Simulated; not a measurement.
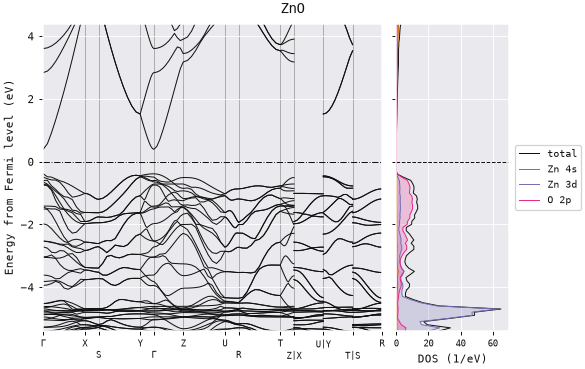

Describe the figure.

Band structure and density of states of ZnO, space group Pmmn (No. 59), 12 atoms in the cell. Level of theory: DFT LDA, scalar-relativistic, plane waves, PAW, no spin polarisation, 8×4×6 k mesh, 420 eV cutoff, Gaussian smearing of 0.02 eV. Energies are counted from the Fermi level. The partial curves are projected on Löwdin-orthogonalised atomic shells.

The material is gapped. The gap along this path is 0.78 eV and direct: both edges lie at Γ. The top valence level at Γ is a single band, not degenerate (spin aside). The next level lies only 0.10 eV lower. The direct gaps are 0.78 eV at Γ, 3.68 eV at Z and 1.97 eV at Y. By projected weight, the top eV of the valence band is O 2p (80 %) and Zn 3d (20 %).

The structure is an invented one, so it need not be a known or stable phase. The cell is at −10 GPa in this functional.

The LDA single point behind this (12 atoms in its input) took 64 s (wall time) on 4 threads of Arm Neoverse V1, with a peak memory of 1.4 GiB. The host was shared, and the program was a development build.
